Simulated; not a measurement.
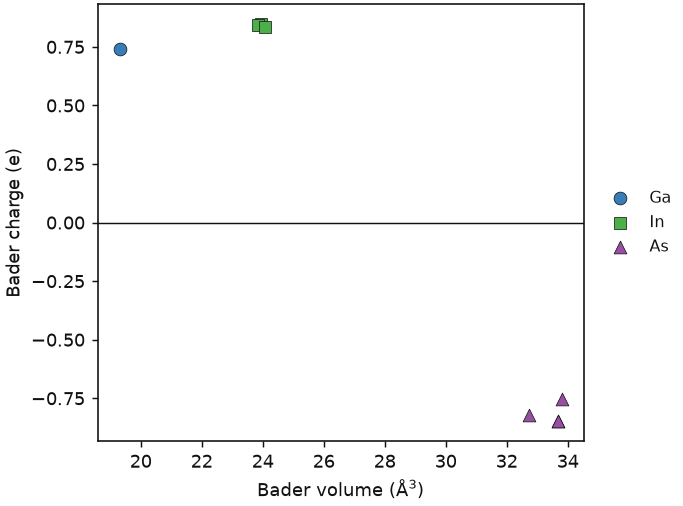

Bader charges of the atoms (positive: electrons lost), against the volumes of their basins.

System: In₃GaAs₄, space group P3m1, 8 atoms in the cell.

```
In Ga As
1.0
     4.28798    0.00000    0.00000
    -2.14399    3.71350    0.00000
     0.00000    0.00000   14.13596
In Ga As
3 1 4
Direct
  0.00000 0.00000 0.25053
  0.66667 0.33333 0.99451
  0.66667 0.33333 0.50671
  0.00000 0.00000 0.75074
  0.00000 0.00000 0.43981
  0.00000 0.00000 0.92785
  0.66667 0.33333 0.18382
  0.66667 0.33333 0.69703
```

DFT r2SCAN, scalar-relativistic, plane waves, PAW, no spin polarisation, 12×12×4 k mesh, 500 eV cutoff, Gaussian smearing of 0.1 eV.

What are the charges by element?

Answer. The Bader charges are In +0.84 e, Ga +0.74 e and As from −0.85 to −0.75 e. Summed over the cell, In gives up most (2.5 e) and As takes most (3.3 e).

Which atoms take the most room?

Answer. As has the largest basins, 33.5 Å³ on average, and Ga the smallest, 19.3 Å³.

The structure is an invented one, so it need not be a known or stable phase.

Run time: the r2SCAN single point behind this (8 atoms in its input) needed 97 s on 4 threads of Intel Xeon 6975P-C (Granite Rapids), with a peak memory of 2.5 GiB. The host was shared, so the time is rough. The program was a development build.
